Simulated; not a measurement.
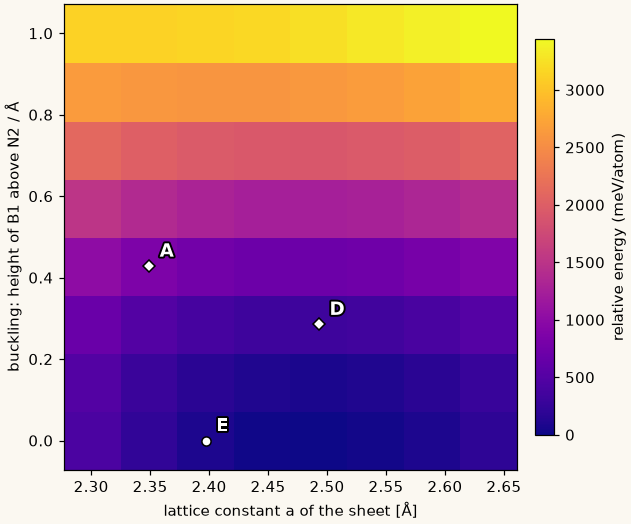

A two-dimensional sheet of BN of the honeycomb type (2 atoms in the cell). The lattice constant and the buckling of a sheet are varied, nothing relaxed. First axis: lattice constant a of the sheet (both vectors scaled alike). Second axis: buckling: height of B1 above N2. The grid has 8 × 8 points. Points are written as (first, second). All energies are given in meV/atom relative to the lowest grid point. Theory: DFT LDA, scalar-relativistic, plane waves, PAW. Settings: cutoff 420 eV, k-mesh 12×12×1, gaussian smearing 0.02 eV, no spin polarisation.

In the figure: one coloured cell a grid point, lettered points.

> What kind of point is each of A, D: minimum, saddle, maximum or slope?

A: on a slope; D: on a slope. (In these two coordinates alone; a stationary point may lie a little off the grid point.)

> Rank the lettered points by energy, lowest first.

E (90 meV/atom), D (311 meV/atom), A (857 meV/atom).

The run behind this (2 atoms in its input) took 2.2 min (wall time) on one thread of Intel Xeon 6975P-C (Granite Rapids). Command: `dft run input.yaml --threads 1 --pin off --max-ram 3072MiB --backend cpu --events-out ev --progress --plain --runs-dir out`. The host was shared with other jobs. The program was a development build.
